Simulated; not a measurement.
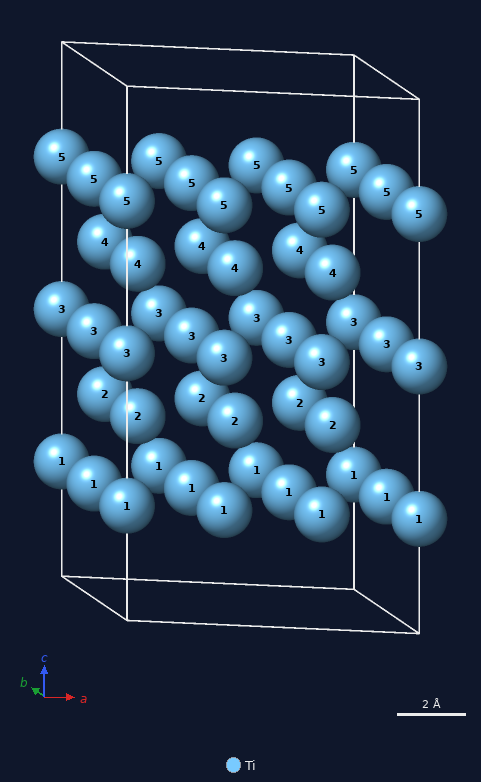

Figure 1. The structure as given in the input (spheres-only view of the 3 × 2 repeat of the cell, with the vacuum cut short, seen slightly off an axis; atoms are numbered from 1 in the order of the input).

# Run report: Ti, single-point calculation (part 1 of 2)

System: Ti (slab, 5 atoms in the cell).
Method: DFT, PBE, all-electron LAPW, scalar-relativistic, no spin polarisation.

Figures and captions count atoms from 1; the log counts them from 0 in places.

## Log
```
Ti: projections on atomic orbitals take those of the free atom 1s2 2s2 2p6 3s2 3p6 3d2 4s2, of charge +0.00 (hamiltonian.pseudopotentials.projection_atoms)
LAPW: plane waves up to 7.374 Å⁻¹, error target 1.0e-3 eV per atom; small_component_spin mean_spin; Ti in spheres of 1.439 Å, 12 of its electrons in bands, Dirac shells [] (how accurate: hamiltonian.pseudopotentials.lapw.basis_error, Limitations)
Engine: dft, x86_64-unknown-linux-gnu
Pseudopotentials: kind: all_electron
Pseudopotential: Ti, LAPW, valence charge 12, lapw/all_electron/scalar/gaussian/Ti, Koelling and Harmon's equation, gaussian nucleus
Functional definition: PBE
  parameter kappa = 0.804
  parameter beta = 0.06672455060314922
  exchange = pbe_x(kappa = kappa, mu = beta*pi^2/3)
  correlation = pbe_c(beta = beta)
Crystal: 5 atoms, lattice volume = 189.346 Å³
Basis set: ecut = 207.16982325192686 eV, 1277 PW (Γ), exchange–correlation at level 2
Bands: 36, of which v1, the nominal top of the filled ones, is band 30 counted from 1 (29 counted from 0)
Symmetry: 6 space group operations
k-points: 21 of 169 (time reversal used)
Non-local potential: Ti, projectors of the file, none
Initial density: superposition of atomic densities (neutral atoms: chi_scale 0, normalization atom)
Initial wavefunctions: plane waves of lowest kinetic energy (no species holds an atomic orbital)
Functional: x = pbe(κ = 0.804, μ = 0.2195149727645171), c = pbe(β = 0.06672455060314922)
SCF iter   1: F=—  HF=-116168.568974 eV  |F-HF|=—  |Δ(HF+E_count)|=         —  Δρ=4.51e-2  dr2=1.14e2  ethr=1.00e-1  p=-0.000 e·Å  D=-7.43e-14 V/Å  ΔV_dip=0.00 eV  dr2_dipole=1.13e-1  V_vac-E_F(+/−)=8.08/8.08 eV  ⟨swp⟩=3.3  Hψ=3893  notcnv=0
efield: sawtooth ramp at fractional position 0.9500 (placed from the atoms, in the widest stretch of the axis that holds none; the zero of the levels goes with the place), width 0.1000; the density the first Hamiltonian is built on has a dipole p = -0.000 e·Å; the dipole correction subtracts the counter field D = -4.74e-14 V/Å, which shifts the + side's vacuum level by +0.00 eV against the − side's; the planar-averaged density in the ramp window peaks in size at 5.0e-6 e/Å³
preconditioner: auto → LDOS  [metal: Δε(μ)=0.023 eV  Ē_g=2.658 eV  σ=0.050 eV  W_gap=0.11  n_scr=18 (ndim 8)  ℏωp=12.1 eV  f_vac=0.459  D(μ)=7.78/eV (n_scr^D=74)  β→1.0]
SCF iter   2: F=—  HF=-116169.385279 eV  |F-HF|=—  |Δ(HF+E_count)|=   8.16e-1  Δρ=5.92e-2  dr2=1.80e2  ethr=1.00e-1  p=-0.015 e·Å  D=-1.39e-2 V/Å  ΔV_dip=0.35 eV  dr2_dipole=8.72e0  V_vac-E_F(+/−)=2.01/1.66 eV  ⟨swp⟩=3.4  Hψ=2884  notcnv=0
SCF iter   3: F=—  HF=-116164.953608 eV  |F-HF|=—  |Δ(HF+E_count)|=    4.43e0  Δρ=1.80e-2  dr2=1.48e1  ethr=1.00e-1  p=-0.001 e·Å  D=-5.03e-4 V/Å  ΔV_dip=0.01 eV  dr2_dipole=1.51e0  V_vac-E_F(+/−)=4.34/4.33 eV  ⟨swp⟩=2.0  Hψ=2393  notcnv=0
iter 4 solved again at ethr=9.11e-4 eV; its pass at ethr=2.46e-2 eV (dr2=5.46e-1 eV) is discarded
SCF iter   4: F=—  HF=-116164.761427 eV  |F-HF|=—  |Δ(HF+E_count)|=   1.92e-1  Δρ=4.17e-3  dr2=5.55e-1  ethr=9.11e-4  p=-0.003 e·Å  D=-2.68e-3 V/Å  ΔV_dip=0.07 eV  dr2_dipole=2.01e-1  V_vac-E_F(+/−)=4.98/4.92 eV  ⟨swp⟩=2.4  Hψ=9017  notcnv=0
automatic band count: the SCF goes on with 42 bands, as 36 were too few: the levels above may hold too much charge
SCF iter   5: F=—  HF=-116164.732858 eV  |F-HF|=—  |Δ(HF+E_count)|=         —  Δρ=1.73e-3  dr2=3.39e-2  ethr=9.11e-4  p=0.000 e·Å  D=1.71e-4 V/Å  ΔV_dip=-0.00 eV  dr2_dipole=1.68e-3  V_vac-E_F(+/−)=4.61/4.61 eV  ⟨swp⟩=2.8  Hψ=2917  notcnv=0  defer=1
the basis was enlarged: its passes take 1.1 MiB over the memory plan, 2 of 2 planned eigensolver slots
SCF iter   6: F=—  HF=-116164.734549 eV  |F-HF|=—  |Δ(HF+E_count)|=   1.69e-3  Δρ=6.80e-4  dr2=9.64e-3  ethr=5.65e-5  p=0.000 e·Å  D=2.26e-4 V/Å  ΔV_dip=-0.01 eV  dr2_dipole=1.98e-4  V_vac-E_F(+/−)=4.63/4.64 eV  ⟨swp⟩=2.1  Hψ=2718  notcnv=0
SCF iter   7: F=—  HF=-116164.734480 eV  |F-HF|=—  |Δ(HF+E_count)|=   6.82e-5  Δρ=2.66e-4  dr2=1.46e-3  ethr=1.61e-5  p=0.000 e·Å  D=4.70e-4 V/Å  ΔV_dip=-0.01 eV  dr2_dipole=8.69e-5  V_vac-E_F(+/−)=4.56/4.57 eV  ⟨swp⟩=2.0  Hψ=2698  notcnv=0
SCF iter   8: F=—  HF=-116164.734441 eV  |F-HF|=—  |Δ(HF+E_count)|=   3.96e-5  Δρ=1.50e-4  dr2=3.99e-4  ethr=2.43e-6  p=0.001 e·Å  D=5.06e-4 V/Å  ΔV_dip=-0.01 eV  dr2_dipole=1.58e-7  V_vac-E_F(+/−)=4.50/4.52 eV  ⟨swp⟩=3.0  Hψ=2784  notcnv=0
SCF iter   9: F=—  HF=-116164.734432 eV  |F-HF|=—  |Δ(HF+E_count)|=   8.37e-6  Δρ=7.65e-5  dr2=1.05e-4  ethr=6.65e-7  p=0.000 e·Å  D=2.73e-4 V/Å  ΔV_dip=-0.01 eV  dr2_dipole=5.47e-6  V_vac-E_F(+/−)=4.49/4.50 eV  ⟨swp⟩=2.0  Hψ=2698  notcnv=0
SCF iter  10: F=—  HF=-116164.734433 eV  |F-HF|=—  |Δ(HF+E_count)|=   1.63e-7  Δρ=2.24e-5  dr2=1.03e-5  ethr=1.75e-7  p=0.000 e·Å  D=7.94e-5 V/Å  ΔV_dip=-0.00 eV  dr2_dipole=4.88e-6  V_vac-E_F(+/−)=4.48/4.49 eV  ⟨swp⟩=2.1  Hψ=2707  notcnv=0
SCF iter  11: F=—  HF=-116164.734432 eV  |F-HF|=—  |Δ(HF+E_count)|=   1.47e-7  Δρ=1.15e-5  dr2=3.07e-6  ethr=1.72e-8  p=0.000 e·Å  D=3.79e-5 V/Å  ΔV_dip=-0.00 eV  dr2_dipole=1.41e-6  V_vac-E_F(+/−)=4.48/4.48 eV  ⟨swp⟩=2.1  Hψ=2704  notcnv=0
SCF iter  12: F=—  HF=-116164.734432 eV  |F-HF|=—  |Δ(HF+E_count)|=   2.26e-8  Δρ=4.11e-6  dr2=2.12e-7  ethr=5.11e-9  p=0.000 e·Å  D=8.79e-6 V/Å  ΔV_dip=-0.00 eV  dr2_dipole=1.27e-7  V_vac-E_F(+/−)=4.48/4.48 eV  ⟨swp⟩=2.0  Hψ=2698  notcnv=0
SCF iter  13: F=-116164.734432 eV  HF=-116164.734432 eV  |F-HF|=8.35e-8  |Δ(HF+E_count)|=   3.58e-8  Δρ=1.52e-6  dr2=5.14e-8  ethr=3.53e-10  p=0.000 e·Å  D=5.29e-8 V/Å  ΔV_dip=-0.00 eV  dr2_dipole=3.31e-8  V_vac-E_F(+/−)=4.48/4.48 eV  ⟨swp⟩=2.3  Hψ=2714  notcnv=0
SCF 1 converged in 13 iterations: F = -116164.734432 eV  dr2 = 5.14e-8
```

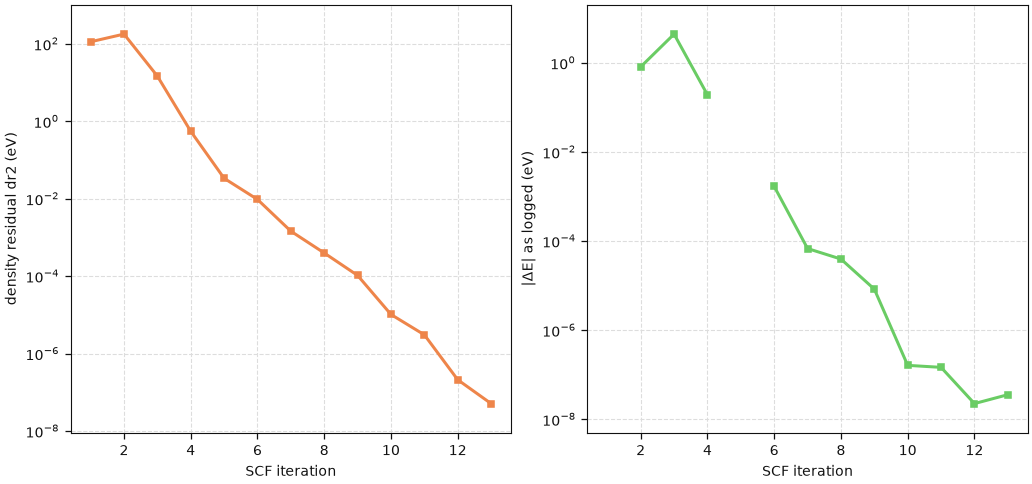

Figure 2. Convergence of the self-consistent field: density residual dr2 and size of the energy change against the SCF iteration. The residual falls almost steadily, with no more than small rises.

```
the search or the solves at the SCF's close seem to have found levels that the self-consistency loop had missed (the run counts 1). By its estimate they hold under 1e-12 electrons; where the run keeps them, the occupations were computed again with them
SCF converged after 13 iterations
Free energy (F): -116164.734432 eV
Harris-Foulkes:  -116164.734432 eV  (|F-HF|=8.35e-8)
Internal energy: -116164.651145 eV  (E = F + TS)
E sigma→0 (E₀):  -116164.692789 eV
Entropy (-TS):   -0.083287 eV (-16.657 meV/atom)
Fermi energy:    4.043854 eV
Dipole field:    D = 0.000000 V/Å  (p = 0.000000 e·Å, saw-weighted, corrected)
Work function:   Φ+ = 4.4802 eV   Φ− = 4.4802 eV
Levels:          The Fermi level and band energies are counted from a zero that moves with the ramp; work functions are not
--- Per-component energies (eV) ---
  E_band       = -1346.267080
  E_kinetic    = 117281.332854
  E_xc         = -5737.315783
  E_efield     = 0.000000  (sawtooth field / dipole correction)
  E_electrostatic = -227708.668215  (all electrons and nuclei)
  E_smearing   = -0.083287  (= −TS)
  E_closure    = 0.000000  (closes the sum)
  E_atoms      = -116133.105252  (free atoms, spherical and without spin; not in F)
  Σ components = -116164.734432   (vs F -116164.734432, Δ=0.00e0)
  Basis errors (estimates in eV, not in F): energy 2.4e-4 per atom: plane waves 2.0e-4 (1.1e-4 summed), levels above the bands 3.2e-18, relativity 8.5e-9, radial functions 4.2e-5, core shells 2.8e-8; eigenvalues (radial functions only) 8.2e-7; not estimated: angular momenta, meshes, grids; target (lapw.basis_error) 1.0e-3; muffin-tin radii Ti 1.439 Å
--- Forces (eV/Å), atoms counted from 1 ---
  atom   1  Ti     0.00000000    -0.00000000     0.55364944
  atom   2  Ti    -0.00000000     0.00000000    -0.65202834
  atom   3  Ti     0.00000000    -0.00000000    -0.00017671
  atom   4  Ti     0.00000000     0.00000000     0.65138764
  atom   5  Ti    -0.00000000    -0.00000000    -0.55259230
  max |Σ_I F_I| component: 2.40e-4 eV/Å
--- Stress (GPa, compression-positive) ---
       -1.347471       0.000000      -0.000000
        0.000000      -1.347471      -0.000000
       -0.000000      -0.000000      -1.786172
  P = ⅓ Tr σ = -1.4937 GPa (-14.937 kbar)
--- Band table (eV; the first three rows and the last of 21) ---
  k-point 0: bands = ["-52.8778", "-52.8775", "-52.7126", "-52.6730", "-52.6142", "-29.3534", "-29.3034", "-29.1167", "-28.8849", "-28.8456", "-28.8456", "-28.8455", "-28.8455", "-28.6927", "-28.6912", "-28.6912", "-28.6670", "-28.6670", "-28.6144", "-28.6144", "-1.8546", "-1.1435", "-0.1831", "0.7459", "1.2843", "3.9115", "3.9954", "4.3156", "4.4652", "4.6947", "4.7203", "4.7203", "4.7466", "4.7466", "4.8253", "4.8253", "4.8478", "4.9570", "4.9570", "5.2190", "5.2190", "5.8771"]
  k-point 1: bands = ["-52.8735", "-52.8732", "-52.7075", "-52.6693", "-52.6115", "-29.3434", "-29.2973", "-29.1162", "-28.9051", "-28.8724", "-28.8566", "-28.8522", "-28.8520", "-28.7156", "-28.7123", "-28.6988", "-28.6731", "-28.6728", "-28.6375", "-28.6187", "-1.6920", "-0.9871", "-0.0326", "0.8940", "1.4233", "3.8484", "4.0066", "4.1272", "4.3897", "4.5011", "4.5630", "4.6252", "4.7065", "4.8146", "4.8348", "4.9361", "4.9566", "4.9990", "5.0456", "5.1975", "5.3164", "5.8049"]
  k-point 2: bands = ["-52.8614", "-52.8612", "-52.6933", "-52.6588", "-52.6041", "-29.3153", "-29.2811", "-29.1178", "-28.9722", "-28.9440", "-28.8827", "-28.8703", "-28.8700", "-28.7810", "-28.7707", "-28.7195", "-28.6948", "-28.6887", "-28.6845", "-28.6308", "-1.2233", "-0.5414", "0.3881", "1.3022", "1.7993", "3.5948", "3.7423", "3.9827", "3.9898", "4.2067", "4.3238", "4.5240", "4.5493", "4.8915", "5.0198", "5.0512", "5.0574", "5.2430", "5.2569", "5.2654", "5.5888", "5.7106"]
  k-point 20: bands = ["-52.7930", "-52.7929", "-52.6002", "-52.5993", "-52.5739", "-29.2268", "-29.2194", "-29.2099", "-29.1906", "-29.1591", "-29.1480", "-29.0598", "-29.0444", "-29.0254", "-28.9598", "-28.9366", "-28.8710", "-28.8637", "-28.7734", "-28.7581", "2.4541", "2.5683", "2.6057", "2.6472", "2.7758", "2.9061", "2.9792", "3.3078", "3.4444", "3.7982", "4.0355", "4.0755", "4.1528", "4.1926", "4.3617", "4.4171", "5.5238", "5.6452", "6.1872", "6.5120", "6.5200", "6.9824"]
--- Löwdin populations: 5 sites ---
  site symbol       q [e]
     0     Ti     21.8755
     1     Ti     21.8643
     2     Ti     21.8952
     3     Ti     21.8643
     4     Ti     21.8754
  spilling = 0.005684 (of n_electrons = 110.000000)
```

Timing: the run behind this (5 atoms in its input) needed 22 s on 2 threads of Intel Xeon 6975P-C (Granite Rapids), with a peak memory of 0.52 GiB. Launch command: `dft run input.yaml --threads 2 --pin off --max-ram 4096MiB --backend cpu --events-out ev --progress --plain --runs-dir out`. The host was shared, and the program was a development build.
